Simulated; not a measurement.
## Electronic structure of PtS2 in real space

Input file:

```
crystal:
  lattice:
    - [-2.3580389827, 2.3580389827, 5.931611794]
    - [2.3580389827, -2.3580389827, 5.931611794]
    - [2.3580389827, 2.3580389827, -5.931611794]
  atoms:
    - { symbol: Pt, position: [0.75, 0.25, 0.5] }
    - { symbol: Pt, position: [0.0, 0.0, 0.0] }
    - { symbol: S, position: [0.5524576075, 0.0524576075, 0.5] }
    - { symbol: S, position: [0.8024576075, 0.8024576075, 0.0] }
    - { symbol: S, position: [0.1975423925, 0.1975423925, 0.0] }
    - { symbol: S, position: [0.9475423925, 0.4475423925, 0.5] }
kpoints:
  mp_grid: { grid: [8, 8, 8] }
hamiltonian:
  xc: pbesol
scf:
  occupations: { method: fermi_dirac, width: 0.02 }
relax:
  f_tol: 0.005
  cell: {}
output:
  write_density: true
  write_potential: true
  elf: true
  volumetric_format: npy
```

Launched as:

```sh
dft run input.yaml --threads 2 --pin off --max-ram 20275MiB --backend cpu --events-out ev --progress --plain --runs-dir out
```

Below, planes, directions and counts refer to the conventional cell (a = 4.64 Å, b = 4.64 Å, c = 11.79 Å, α = 90.00°, β = 90.00°, γ = 90.00°).

The fields are those of the relaxed geometry.

Space group I4₁/amd; started from the anatase prototype, which need not be the ambient phase.

Level of theory: DFT, PBEsol, plane waves, PAW.

The density is the valence pseudo-density of a PAW calculation; it isn't the true density close to the nuclei.

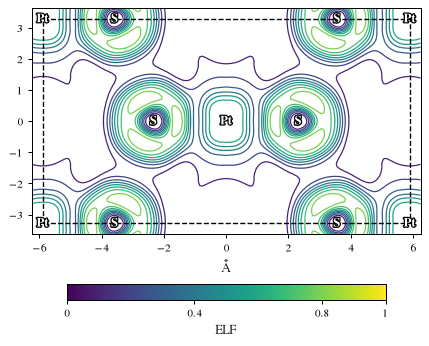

Figure 1. ELF on the (110) plane of the conventional cell.

Q: Interpret the plot.

A: The section cuts through Pt and S sites. Pt–S (2.33 Å): the ELF peaks at about 0.85 in the valence shell of S, 0.8 Å from its nucleus, and is about 0.45 at the midpoint. The features right at Pt lie inside the PAW spheres, where the map follows smoothed inner orbitals and isn't to be read closely.

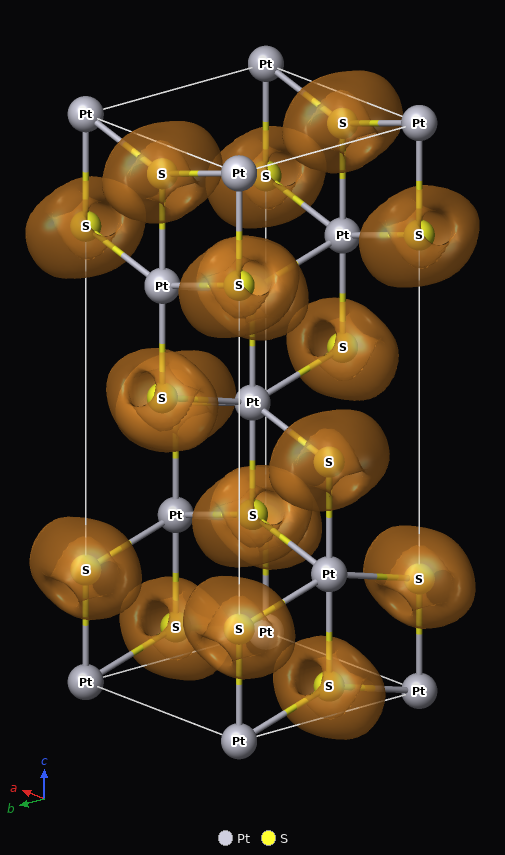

Figure 2. Isosurface of the ELF at 0.75 (orange), seen at an oblique angle. Core shells and regions of very low density are left out. Sticks mark near contacts.

Q: What do the ELF domains correspond to?

A: The surface consists of eight regions wrapped around S (the valence shell of each), counted in one cell of 12 atoms. Regions shared between cells count once. Profiles from the grid: Pt–S (2.40 Å): the ELF peaks at about 0.80 in the valence shell of S, 0.8 Å from its nucleus, and is about 0.40 at the midpoint.

Cost: the PBEsol relaxation behind this (6 atoms in its input) needed 27 s of wall time on 2 threads of AMD EPYC 7R13 (Zen 3), with a peak memory of 0.79 GiB. The host was shared, and the program was a development build.
